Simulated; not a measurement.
The cell of LiNbO3 in space group R-3. Origin of the cell: coordinates from a relaxation with DFT, r2SCAN, plane waves, PAW; the starting structure was generated, so it need not be a known form of this composition.

```xyz
30
Lattice="5.2088 0.0000 0.0000 -2.6044 4.5110 0.0000 0.0000 0.0000 14.2164" Properties=species:S:1:pos:R:3 pbc="T T T"
Li    0.0000    3.0073    0.3347
Li    0.0000    3.0073    4.4041
Nb    0.0000    0.0000    2.0441
Nb    2.6044    1.5037    2.6947
O     3.6311    0.1301    3.4749
O     0.9015    1.3013    3.4749
O     1.9282    2.9350    1.2639
O     3.2806    3.0796    3.4749
O     4.1821    1.3736    1.2639
O     1.7029    0.2024    1.2639
Li    0.0000    0.0000    5.0735
Li    0.0000    0.0000    9.1429
Nb    2.6044    1.5037    6.7829
Nb    0.0000    3.0073    7.4335
O     1.0267    1.6337    8.2137
O     3.5059    2.8050    8.2137
O    -0.6762    4.4387    6.0027
O     3.2806    0.0723    8.2137
O     1.5777    2.8772    6.0027
O    -0.9015    1.7060    6.0027
Li    2.6044    1.5037    9.8123
Li    2.6044    1.5037   13.8817
Nb    0.0000    3.0073   11.5217
Nb    0.0000    0.0000   12.1724
O    -1.5777    3.1374   12.9525
O     0.9015    4.3086   12.9525
O    -0.6762    1.4314   10.7415
O     0.6762    1.5760   12.9525
O    -1.0267    4.3809   10.7415
O     1.7029    3.2097   10.7415
```

Bond valence s = exp((R0 − d)/b), R0 fitted to published crystal structures with b = 0.37 Å; R0 in Å: Li+–O 1.449; Nb5+–O 1.908.

Calculate the bond-valence sums (anions within 5 Å).

```json
{"site": "Li1", "x, y, z": "0.333, 0.667, 0.024", "formal valence": "+1", "bond-valence sum": "0.84", "difference": "-0.16"}
{"site": "Nb1", "x, y, z": "0.000, 0.000, 0.144", "formal valence": "+5", "bond-valence sum": "4.91", "difference": "-0.09"}
{"site": "O1", "x, y, z": "0.712, 0.029, 0.244", "formal valence": "−2", "bond-valence sum": "1.91", "difference": "-0.09"}
```

The global instability index (root mean square of the differences over all atoms) is 0.11 v.u.: moderate strain, common in real structures.

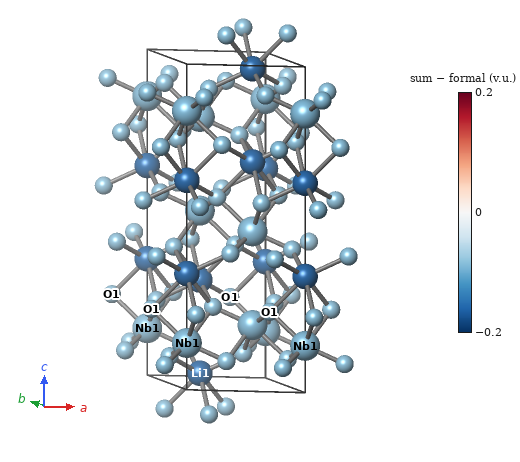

Atoms coloured by sum less the size of the formal valence, view slightly off an axis.

Cost: the r2SCAN relaxation behind this (10 atoms in its input) needed 40 s (wall time) on 2 threads of AMD EPYC 7R13 (Zen 3), with a peak memory of 1.1 GiB. The command was `dft run input.yaml --threads 2 --pin off --max-ram 20275MiB --backend cpu --events-out ev --progress --plain --runs-dir out`. The host was shared with other jobs. The program was a development build.
